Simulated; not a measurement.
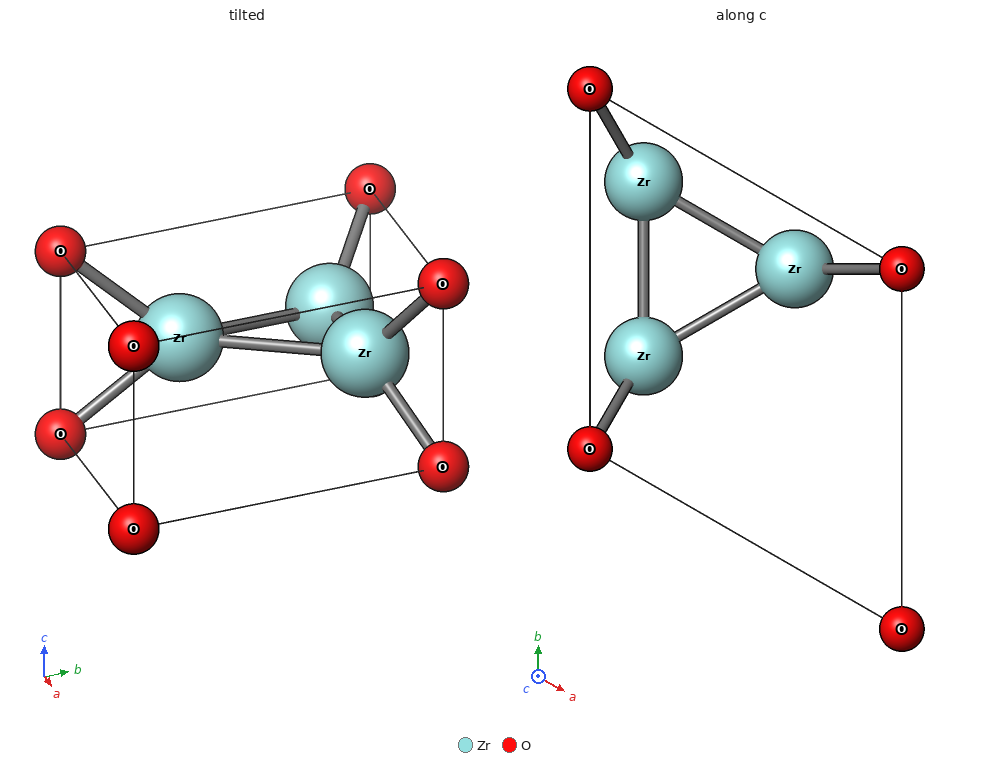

Ball-and-stick representation of a periodic structure, projected slightly off an axis and along the c axis. One conventional unit cell is framed, with atoms on its boundary repeated. Cell: a = 6.14 Å, b = 6.14 Å, c = 2.84 Å, α = 90.00°, β = 90.00°, γ = 120.00°.

Provenance: a random cell made by a generator, so it need not be a real form of the compound. Earlier steps of the study may have refined or changed the cell and positions. It was run through an electronic-structure code as a DFT input.

**Caption:**

The solid is Zr3O. It belongs to space group P-6m2 (No. 187) and has a primitive hexagonal lattice. It has 4 atoms to the cell (3 Zr, 1 O). Taking every contact within bonding distance, one finds Zr 6 and O 6. Some metal-metal contacts may not be counted.

Run with DFT PBE, scalar-relativistic, plane waves, PAW and these settings: plane waves up to 420 eV, k-point mesh 12×12×16, Gaussian smearing of 0.1 eV, no spin polarisation.

**Is it conducting or gapped at this level?**

No gap: in this calculation bands cross the Fermi level.

**What charge does Bader's analysis assign to each element?**

Zr +0.48 e; O -1.45 e.

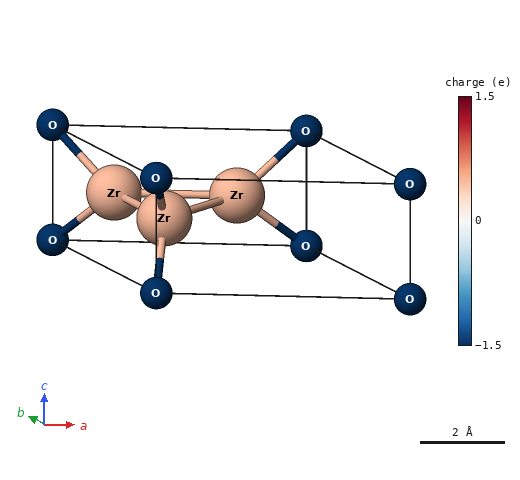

The atoms coloured by those charges. The run's cell of 4 atoms is drawn.

**Is the structure in equilibrium?**

Yes. All forces vanish to within 0.01 eV/Å. The pressure is 0.0 GPa, close to zero.

Time and hardware: the PBE single point behind this (4 atoms in its input) needed 2.4 min (wall time) on one thread of Arm Neoverse V2, with a peak memory of 0.78 GiB. Launch command: `dft run input.yaml --threads 1 --pin off --max-ram 2560MiB --backend cpu --events-out ev --progress --plain --runs-dir out`. The host was shared, so the time is rough. The program was a development build.
